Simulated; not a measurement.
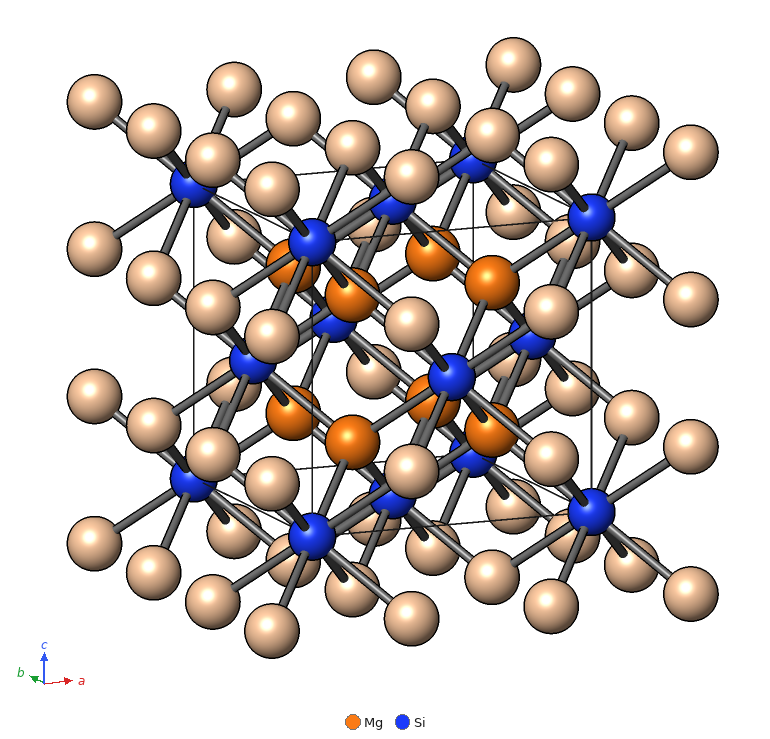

The crystal in a ball-and-stick representation, seen slightly off an axis. The frame is the drawn cell (a repeat of the simulation cell); atoms at its boundary are shown with their periodic copies. Outside the box, the atoms bonded to those within are drawn, in fainter colours.

Mg₂Si, a = 6.370 Å, b = 6.370 Å, c = 6.325 Å, α = 90.00°, β = 90.00°, γ = 90.00°. Strictly the space group is I4/mmm (No. 139, within 0.01 Å). It is a distorted form of a face-centred cubic structure, space group Fm-3m (No. 225) within 0.25 Å: antifluorite. It derives from a structure type filled with these elements by a generator (whether the compound takes this form wasn't checked). The cell was then strained or its atoms displaced on purpose. It was run through an electronic-structure code as a DFT input.

This one geometry was computed with an electronic-structure code (DFT, plane waves, PAW) at three levels of theory: r2SCAN, PBE and HSE06. It was relaxed with r2SCAN and then strained.

How does the band gap change with the level of theory?

PBE: a gap of 0.17 eV, indirect; r2SCAN: a gap of 0.41 eV, indirect; HSE06: a gap of 0.53 eV, indirect.

Collect the results in a table.

| level | cutoff (eV) | k-mesh of the run's cell | gap (eV) | pressure (GPa) |
| --- | --- | --- | --- | --- |
| r2SCAN | 500 | 8×8×8 | 0.41 | -0.5 |
| PBE | 420 | 8×8×8 | 0.17 | 0.3 |
| HSE06 | 420 | 6×6×6 | 0.53 | -0.5 |

Gaps are taken on the k-mesh, the band path or extra points of each run.

Wall-clock times with 3 atoms in the input: PBE single point, 3.5 s; r2SCAN single point, 9.2 s; HSE06 single point, 2 min. They ran on 2 threads of Arm Neoverse N1. Launch command: `dft run input.yaml --threads 2 --pin off --max-ram 2211MiB --backend cpu --events-out ev --progress --plain --runs-dir out`. Each time covers all that its run computed. The hosts were shared, so the times are rough. The program was a development build.
